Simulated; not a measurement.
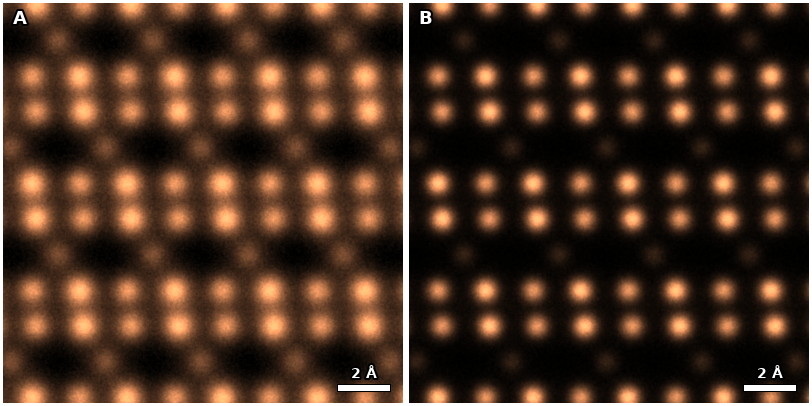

Two simulated images of the same area of Y₂MgGe₂ (P-3m1, No. 164) along [101], with a probe of 0.69 Å. One is incoherent Z contrast (Z^1.6 per atom), the other the projected potential of neutral atoms blurred by the probe (iDPC-like, thin sample). Brightness is counted from the darkest point of the image. Shot noise was added. Atomic positions: the geometry relaxed with the program, DFT PBE, scalar-relativistic, plane waves, PAW; the starting structure was generated, so it need not be a known form of this composition.

Which panel is which, and how can one tell?

Answer. B is the Z-contrast image and A the potential image. The columns of 1 Mg per repeat reach about 15 % of the brightest peak (1 Y) in B but about 39 % in A, mainly since the potential grows much more slowly with atomic number.

Timing: the PBE cell relaxation behind this (5 atoms in its input) took 97 s of wall time on one thread of Arm Neoverse V1, with a peak memory of 0.62 GiB. The host was shared with other jobs. The program was a development build.
